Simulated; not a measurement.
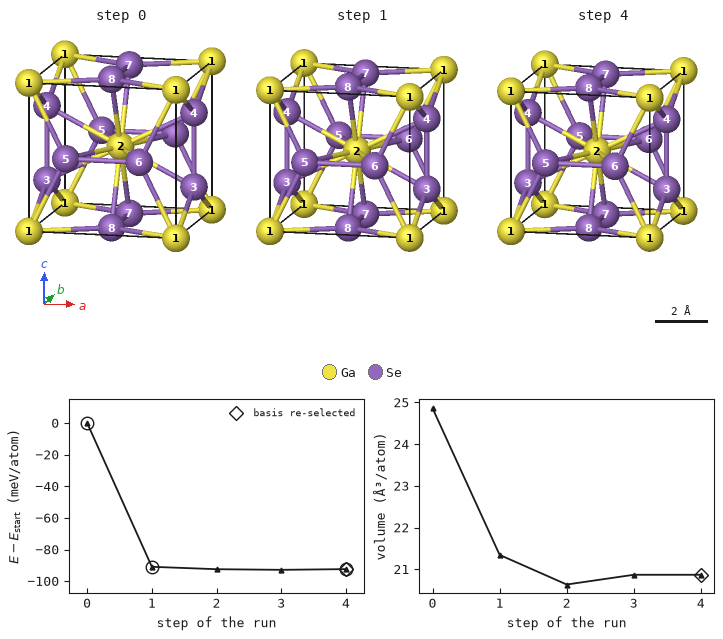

Frames of a relaxation of solid GaSe$_{3}$ (built on the A15_223 type) (coarse preliminary run), marked on the history of the run. Style: ball-and-stick. Shown: the cell of the calculation, slightly off an axis.

Case: A15 type (Pm-3n, No. 223).

Method: DFT PBE, scalar-relativistic, plane waves, PAW. Set-up: plane-wave cutoff 420 eV; k-point mesh 4 × 4 × 4; occupations gaussian; smearing width 0.1 eV; no spin polarisation; cell and atoms relaxed; force threshold 0.04 eV/Å; at most 70 steps.

**Describe the path.**

The atoms keep their places relative to the cell (all moves are under 0.005 Å). The drawn cell changes as follows: a = b = c 5.837 → 5.506 Å (−5.7 %); the volume changes by −16.1 %. Near-neighbour distances that change, for instance: Ga1–Se3 3.263 → 3.078 Å, Se3–Se4 2.919 → 2.753 Å. The space group stays Pm-3n (No. 223). The energy falls by 92.4 meV per atom in 3 accepted moves (4 points after the start). All forces vanish by symmetry, so only the cell relaxes. Pressure: −6.15 GPa at the start and −0.03 GPa at the end. At 1 point the geometry stayed and the basis and grid were re-selected for the new cell (energy shift of 0.4 meV per atom at most each time). Energy changes below include the shifts from bases selected anew. From step 0 to 1: volume −14.1 %, energy −90.9 meV per atom. From step 1 to 4: volume −2.2 %, energy −1.5 meV per atom.

Cost: the PBE cell relaxation behind this (8 atoms in its input) took 89 s of wall time on one thread of Arm Neoverse N1, with a peak memory of 0.48 GiB. Command: `dft run input.yaml --threads 1 --pin off --max-ram 2560MiB --backend cpu --events-out ev --progress --plain --runs-dir out`. The host was shared, and the program was a development build.
